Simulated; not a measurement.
## Run report: PbTe, Wannier-function calculation

The run: Wannier-function calculation of PbTe (2 atoms in the cell). Method and program: maximally localised Wannier functions of r2SCAN bands, plane waves, PAW, no spin polarisation.

The structure was built on a prototype by a generator. The geometry comes from this level: r2SCAN. It belongs to a series of runs on one base structure; here: all s p, disentangled. Figures and captions count atoms from 1; the log counts them from 0 in places.

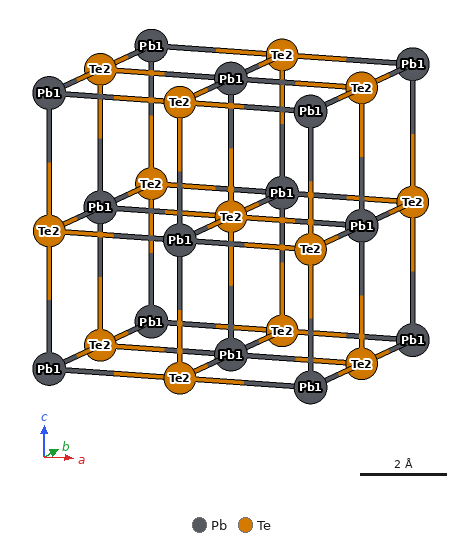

The structure (ball-and-stick view of the cell 4 times as large as that of the calculation, set on its symmetry axes, seen slightly off an axis; atoms are numbered from 1 in the order of the input). An atom can appear more than once, as a periodic image. Near neighbours in the periodic cell (some may lie outside the picture): Pb has 6 Te at 3.27 Å; Te has 6 Pb at 3.27 Å.

## Results in brief

| quantity | value |
| --- | --- |
| outcome | converged |
| space group (tolerance 0.01 Å) | Fm-3m (225) |
| electrons treated | 30 |
| free energy | −18916.6870 eV |
| total spread of the Wannier functions | 15.340 Å² |
| Fermi energy | 8.042 eV |
| gap on the k-point mesh | 1.09 eV |
| hardware | 4 threads of Arm Neoverse V2, 24 GiB of memory available, shared host |
| wall time | 4.7 s (CPU time 17 s) |
| peak memory | 0.51 GiB |

Spin–orbit coupling is left out, which matters for Pb.

## Input file
```yaml
crystal:
  lattice:
    - [0.0, 3.2678368418, 3.2678368418]
    - [3.2678368418, 0.0, 3.2678368418]
    - [3.2678368418, 3.2678368418, 0.0]
  atoms:
    - { symbol: Pb, position: [0.0, 0.0, 0.0] }
    - { symbol: Te, position: [0.5, 0.5, 0.5] }
kpoints:
  mp_grid: { grid: [6, 6, 6] }
  band_path:
    path:
      - [[0.0, 0.0, 0.0], [0.5, 2.533779975618e-35, 0.5], [0.625, 0.25, 0.625]]
      - [[0.375, 0.375, 0.75], [0.0, 0.0, 0.0], [0.5, 0.5, 0.5], [0.5, 0.25, 0.75], [0.5, 2.533779975618e-35, 0.5]]
    npoints: 10
hamiltonian:
  xc: r2scan
scf:
  occupations: { method: fixed }
  n_extra_bands: 8
output:
  forces: false
  stress: false
  eigenvalues: true
  wannier:
    kmesh: [4, 4, 4]
    projections:
      - { species: Pb, l: s, shell: 6 }
      - { species: Pb, l: p, shell: 6 }
      - { species: Te, l: s, shell: 5 }
      - { species: Te, l: p, shell: 5 }
    minimise: true
    write_hr: true
    conv_tol: 1.0e-08
    max_iter: 3000
    disentanglement: { window: [-17.96, 25.13], frozen_window: [0.04, 10.63] }
```

## File wannier.win
```
! dft wannier90 interface
! projections by site (counted from 0) and shell: 0 6S, 0 6P, 1 5S, 1 5P
! states of the run's bands (counted from 1): 1-5, 11-31
num_bands = 26
num_wann  = 8
num_iter  = 2000
conv_tol = 1e-8
conv_window = 5
dis_win_min = -17.96
dis_win_max = 25.13
dis_froz_min = 0.04
dis_froz_max = 10.63
dis_num_iter = 10000
guiding_centres = true
write_hr = true

begin unit_cell_cart
Ang
                      0.0             3.2678368418             3.2678368418
             3.2678368418                      0.0             3.2678368418
             3.2678368418             3.2678368418                      0.0
end unit_cell_cart

begin atoms_frac
Pb                       0.0                      0.0                      0.0
Te                       0.5                      0.5                      0.5
end atoms_frac

mp_grid = 4 4 4
```

Launch command:
```bash
dft run input.yaml --threads 4 --pin off --max-ram 3686MiB --backend cpu --events-out ev --progress --plain --runs-dir out
```

## What the program printed
```
scf.n_extra_bands = 8 over 15 filled bands (N_el = 30.0): the run solves 23 bands
Engine: dft, aarch64-unknown-linux-gnu
Pseudopotentials: kind: paw
Pseudopotential: Pb, paw, valence charge 14, recommended cutoff 500 eV (meta_gga), Pb.paw
Pseudopotential: Te, paw, valence charge 16, recommended cutoff 500 eV (meta_gga), Te.paw
Functional definition: r2SCAN
  parameter k0 = 0.174
  parameter k1 = 0.065
  parameter a1 = 4.9479
  exchange = r2scan_x(k0 = k0, k1 = k1, a1 = a1)
  correlation = r2scan_c
Crystal: 2 atoms, lattice volume = 69.793 Å³
Basis set: ecut = 500 eV, 1807 PW (Γ), exchange–correlation on 144×144×144 points (64 copies of the dense FFT grid, shifted against one another)
Bands: 23, of which v1, the nominal top of the filled ones, is band 15 counted from 1 (14 counted from 0)
Symmetry: 48 space group operations
Space group: Fm-3m (ITA 225), of the structure as read, at distance tolerance 4.1e-5 Å
k-points: 16 of 216
Non-local potential: Pb, projectors of the file, l = 0: 2, l = 1: 2, l = 2: 2, l = 3: 2
Non-local potential: Te, projectors of the file, l = 0: 2, l = 1: 2, l = 2: 2, l = 3: 2
PAW form: soft (Blöchl's): semilocal exchange-correlation on the pseudo side does not see the compensation charge
PAW frozen core: Pb, regenerated for the run's functional (the file was generated under x = pbe(κ = 0.804, μ = 0.2195149727645171), c = pbe(β = 0.06672455060314922))
PAW frozen core: Te, regenerated for the run's functional (the file was generated under x = pbe(κ = 0.804, μ = 0.2195149727645171), c = pbe(β = 0.06672455060314922))
PAW one-centre angular grid: Pb, 590 points (default); XC on 160 Gauss nodes
PAW one-centre angular grid: Te, 590 points (default); XC on 160 Gauss nodes
Initial density: superposition of atomic densities (neutral atoms: chi_scale 0, normalization atom), corrected by the library's trained network
Initial wavefunctions: pseudopotential atomic-orbital guess
Functional: x = r2scan, c = r2scan; τ floored in thin density (d = 2e-4 eV/Å³)
SCF iter   1: F=—  HF=-18916.685658 eV  |F-HF|=—  |Δ(HF+E_count)|=         —  Δρ=4.79e-3  dr2=1.16e-2  dr2_τ=1.04e-3  ethr=1.77e-3  ⟨swp⟩=4.9  Hψ=1500  notcnv=0  defer=87
preconditioner: auto → none  [insulator: Δε(μ)=1.080 eV  Ē_g=18.347 eV  n_scr=14 (ndim 8)  ℏωp=19.9 eV  f_vac=0.017  ε∞_Penn≈2.2]
SCF iter   2: F=—  HF=-18916.686792 eV  |F-HF|=—  |Δ(HF+E_count)|=   1.13e-3  Δρ=1.36e-3  dr2=1.15e-3  dr2_τ=8.60e-5  ethr=3.87e-5  ⟨swp⟩=2.2  Hψ=699  notcnv=0  defer=91
SCF iter   3: F=—  HF=-18916.686976 eV  |F-HF|=—  |Δ(HF+E_count)|=   1.84e-4  Δρ=4.64e-4  dr2=7.64e-5  dr2_τ=7.16e-6  ethr=3.82e-6  ⟨swp⟩=3.0  Hψ=599  notcnv=0  defer=90
SCF iter   4: F=—  HF=-18916.687016 eV  |F-HF|=—  |Δ(HF+E_count)|=   4.00e-5  Δρ=1.52e-4  dr2=1.12e-5  dr2_τ=1.97e-7  ethr=2.55e-7  ⟨swp⟩=2.9  Hψ=575  notcnv=0  defer=90
SCF iter   5: F=—  HF=-18916.687020 eV  |F-HF|=—  |Δ(HF+E_count)|=   4.69e-6  Δρ=4.09e-5  dr2=1.60e-6  dr2_τ=2.34e-8  ethr=3.73e-8  ⟨swp⟩=3.0  Hψ=610  notcnv=0  defer=90
SCF iter   6: F=-18916.687020 eV  HF=-18916.687020 eV  |F-HF|=3.25e-9  |Δ(HF+E_count)|=   1.51e-7  Δρ=7.93e-6  dr2=2.79e-8  dr2_τ=7.54e-10  ethr=3.33e-10  ⟨swp⟩=9.1  Hψ=2366  notcnv=0
SCF 1 converged in 6 iterations: F = -18916.687020 eV  dr2 = 2.79e-8
  greatest PAW one-centre occupation: 0.997 electrons in one spin orbital (limit 2), on the Te atom at site 1 (counted from 0), in its partial waves of l = 2
```

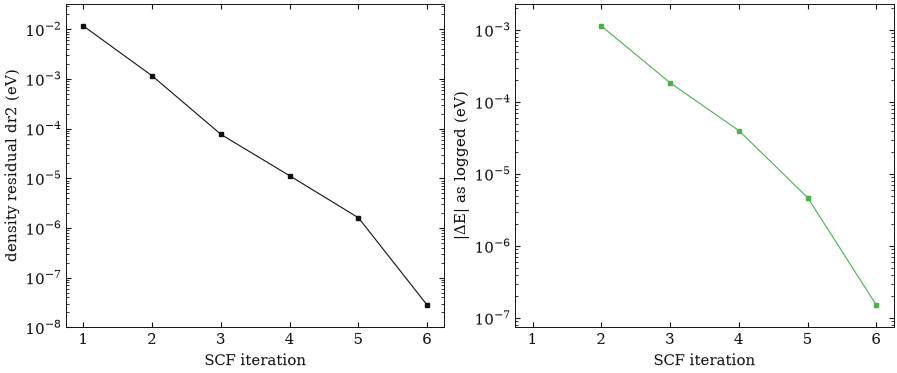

Convergence of the self-consistent field: density residual dr2 and size of the energy change against the SCF iteration. The residual falls at every step.

```
NSCF: frozen V_eff on 62 k-points
NSCF: frozen V_eff on 11 k-points
the Wannier pass solved 11 of the 64 points of its mesh, and has the states at the others by symmetry: states obtained by the crystal's operations at points that were solved too leave a residual of 3.38e-13 eV (read by the count's bands and the next), within 6.67e-6 eV
NSCF: frozen V_eff on 11 k-points
the Wannier pass solved 11 of the 64 points of its mesh, and has the states at the others by symmetry: states obtained by the crystal's operations at points that were solved too leave a residual of 6.72e-13 eV (read by the count's bands and the next), within 6.67e-6 eV
NSCF: frozen V_eff on 11 k-points
the Wannier pass solved 11 of the 64 points of its mesh, and has the states at the others by symmetry: states obtained by the crystal's operations at points that were solved too leave a residual of 3.65e-13 eV (read by the count's bands and the next), within 6.67e-6 eV
SCF converged after 6 iterations
Free energy (F): -18916.687020 eV
Harris-Foulkes:  -18916.687020 eV  (|F-HF|=3.25e-9)
Internal energy: -18916.687020 eV  (E = F + TS)
E sigma→0 (E₀):  -18916.687020 eV
Fermi energy:    8.041549 eV
--- Per-component energies (eV) ---
  E_band       = -350.174068
  E_kinetic    = 466.673045
  E_local      = -2438.518428  (includes V_loc(G=0)·N_el)
  E_nonlocal   = 40.527176
  E_hartree    = 1276.271800
  E_xc         = -323.643409
  E_vxc        = -256.722245  (∫ρ·V_xc dr)
  E_paw        = -15118.488039  (= ΣΔE_a)
  E_vpaw       = -731.978802  (= ΣTr[D̂ρ^β])
  E_aug_tail   = -0.000022  (compensation charges beyond the density's cutoff)
  E_vtau       = 17.299668  (kinetic-family band-sum trace: ∫τ·v_τ [+ j·A + Jᵃ·Aᵃ] dr)
  E_ewald      = -2820.759501
  E_core_change = 1.250358  (= ΣΔE_core)
  E_smearing   = -0.000000  (= −TS)
  E_closure    = 0.000000  (closes the sum)
  Σ components = -18916.687020   (vs F -18916.687020, Δ=0.00e0)
--- Band table (eV; the first three rows and the last of 16) ---
  k-point 0: bands = ["-28.8223", "-28.8223", "-28.8153", "-28.8153", "-28.8153", "-9.3225", "-9.3225", "-9.3180", "-9.3180", "-9.3180", "-4.1824", "2.3319", "6.6811", "6.6811", "6.6811", "12.3525", "12.3525", "12.3525", "14.3215", "14.3215", "14.3215", "15.9559", "16.0941"]
  k-point 1: bands = ["-28.8223", "-28.8223", "-28.8152", "-28.8152", "-28.8152", "-9.3260", "-9.3260", "-9.3174", "-9.3145", "-9.3145", "-3.9459", "1.5979", "6.7555", "6.7555", "7.0899", "11.2202", "11.4169", "11.4169", "14.1700", "14.8343", "14.8343", "17.5444", "17.8561"]
  k-point 2: bands = ["-28.8222", "-28.8222", "-28.8151", "-28.8150", "-28.8150", "-9.3338", "-9.3338", "-9.3163", "-9.3068", "-9.3068", "-3.3043", "0.1973", "6.9690", "6.9690", "7.6970", "9.8032", "10.1221", "10.1221", "15.1070", "16.2205", "16.2205", "19.4673", "20.6112"]
  k-point 15: bands = ["-28.8225", "-28.8220", "-28.8153", "-28.8147", "-28.8145", "-9.3688", "-9.3213", "-9.3190", "-9.3038", "-9.2958", "-2.4170", "0.0918", "3.9565", "4.7556", "6.8045", "11.0588", "12.7691", "14.3175", "14.3447", "16.5593", "19.3093", "20.1700", "20.2188"]
Wannier search: line search 1 of at most 3000: gauge-dependent spread (as the search counts it) 5.7233893 Å², largest recent change 1.1e0 Å² and fall left 5.2e-3 Å² against conv_tol 1.0e-8 Å², 0 stops escaped
WARN: [file] by an estimate from the overlaps, the levels of the selected subspace lie 0.050 eV from the frozen bands on average, midway between mesh points. Up to 0.02 eV counts as a good interpolation. More projections, another frozen window or a finer output.wannier.kmesh can bring them closer
```

## File wannier.spreads.toml
```
omega_i_ang2 = 12.313829521421354
omega_d_ang2 = 0.002399737100952154
omega_od_ang2 = 3.023355852725208
omega_total_ang2 = 15.339585111247514
least_projectability = 0.9545242679151912
b_vectors_match_mmn = true
n_iter = 53
converged = true
rejected_fitted_steps = 1
dis_converged = true
dis_n_iter = 59
dis_n_moved = 0
dis_level_miss = 0.05023854765739874

[[wannier]]
r = [3.6163552539173254, 2.9193192162717683, 2.9193192174197535]
spread = 1.6448682724809487

[[wannier]]
r = [2.919315481133578, 2.919318917534229, 3.6163509091234993]
spread = 1.6448685677890929

[[wannier]]
r = [3.6163539796023896, 3.6163513562094947, 3.616358339398641]
spread = 1.6448688676048846

[[wannier]]
r = [2.9193226529419225, 3.61635789404428, 2.919318926742712]
spread = 1.6448689832483048

[[wannier]]
r = [-0.3744868544794091, 0.3744762487032931, 0.3744810333565277]
spread = 2.1900229096112946

[[wannier]]
r = [0.3744797684286071, 0.3744845167893107, -0.37447683386515557]
spread = 2.1900280224725783

[[wannier]]
r = [0.3744811196030181, -0.37447978255683273, 0.37447976321803633]
spread = 2.1900286163808236

[[wannier]]
r = [-0.37447399199664516, -0.37448117412369947, -0.3744841000392445]
spread = 2.190030871659657

[[curvature_check]]
after_line_search = 10
omega_tilde_before_ang2 = 5.710737254329067
krylov_steps = 42
lowest_ritz_value_ang2 = -3.3734871125497086
residual_ang2 = 5.022156314615937e-11
settled = true
first_negative_step = 3
curvature_along_ang2 = -0.6715305440456681
angle_rad = 1.5707963267948966
omega_tilde_after_ang2 = 4.160580227946933
outcome = "escaped"

[[curvature_check]]
after_line_search = 53
omega_tilde_before_ang2 = 3.02575558982616
krylov_steps = 54
lowest_ritz_value_ang2 = 0.024906704767054637
residual_ang2 = 4.9517475208627026e-11
settled = true
outcome = "no-negative-curvature"
```

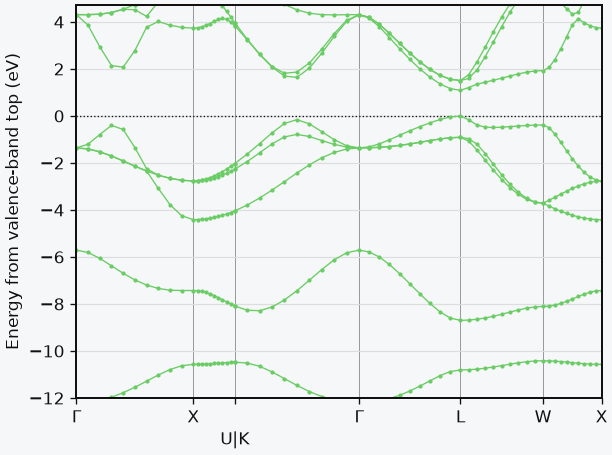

Band structure along Γ–X–U|K–Γ–L–W–X, with energies from the valence-band top. There is a gap of 1.09 eV on this path, direct, at L.
